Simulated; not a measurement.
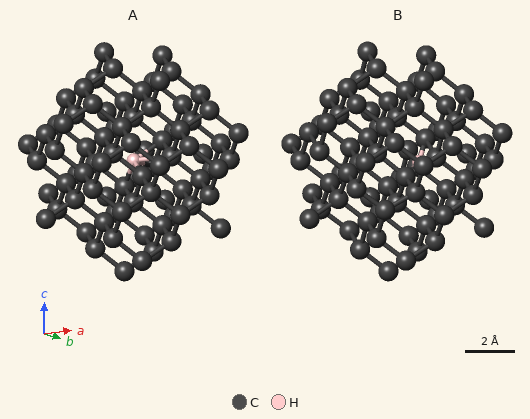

Two geometries of a defect cell of composition HC16 (cell charge +1), drawn at one scale. One is the start of a relaxation, the other its converged end. A ball-and-stick model of the atoms within 5.0 Å of the atom that moves most (axes of the conventional cell (4 times the calculation's cell) (origin shifted)), seen from a free direction. Lengths and directions refer to the drawn axes.

Theory: DFT PBE, scalar-relativistic, plane waves, PAW. Settings: plane-wave cutoff 420 eV; k-point mesh 3 × 3 × 3; occupations gaussian; smearing width 0.02 eV; no spin polarisation; atoms relaxed in a fixed cell; force threshold 0.03 eV/Å; at most 60 steps.

### Which geometry has the lower energy?

Structure B is the relaxed one. It is an interstitial H in diamond C. The run was meant to prepare an end point of a later path (interstitial hop) calculation, from a guessed geometry; whether the relaxed structure still is that end point isn't judged here. The largest move is that of the H atom, 0.85 Å along [2 1 0]. By element the largest moves are H 0.85 Å, C 0.15 Å. The cell stays as it was. Some distances before and after: C–H 1.766 → 1.183 Å, C–H 1.536 → 1.938 Å, C–H 1.535 → 1.182 Å, C–C 1.546 → 1.797 Å. Bond angles that change, for instance: C–C–C 109.5° → 102.4°, C–C–C 109.5° → 115.2°, C–C–C 109.5° → 104.5°. After 10 geometry steps the energy has fallen by 0.938 eV per cell of the calculation. The largest force component goes from 1.2 to 0.0095 eV/Å.

Limits of the set-up: the periodic images lie only 5.0 Å apart, so the values are limited by the cell's size; the cell is charged, on a uniform background, and energies carry no finite-size correction.

Timing: the PBE relaxation behind this (17 atoms in its input) took 71 s of wall time on one thread of Arm Neoverse V2. Launch command: `dft run input.yaml --threads 1 --pin off --max-ram 3072MiB --backend cpu --events-out ev --progress --plain --runs-dir out`. The host was shared, and the program was a development build.
